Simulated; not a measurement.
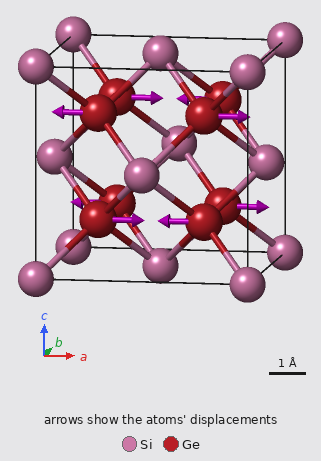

Normal modes of a crystal of SiGe₂ (a generated structure) at a fixed volume, space group Fm-3m (No. 225), at the zone centre. The optical levels lie at 138 (×3), 232 (×3) cm⁻¹. One mode is drawn. Displacements are drawn as purple arrows; their common scale and sign are arbitrary. A ball-and-stick model of the conventional cell (4 times the calculation's cell), seen slightly off an axis. Lengths and directions refer to the drawn axes.

All numbers below come from an electronic-structure code, DFT LDA, scalar-relativistic, plane waves, PAW. Set-up: plane-wave cutoff 420 eV; k-point mesh 12 × 12 × 12; occupations fermi dirac; smearing width 0.15 eV; no spin polarisation.

The frequencies depend somewhat on the k-mesh and the smearing.

Which of these frequencies is the drawn mode's?

Answer. The level at 138 cm⁻¹. This is the T₂g mode (triply degenerate; one member of the set is drawn), the lowest optical level, Raman-active by symmetry. The Si atoms stay at rest; atoms of one kind move against one another, with no net shift of their sublattice.

The LDA phonon run behind this took 31 s (wall time) on one thread of Intel Xeon 6975P-C (Granite Rapids), with a peak memory of 0.89 GiB. Command: `dft run input.yaml --threads 1 --pin off --max-ram 1228MiB --backend cpu --events-out ev --progress --plain --runs-dir out`. The host was shared, and the program was a development build.
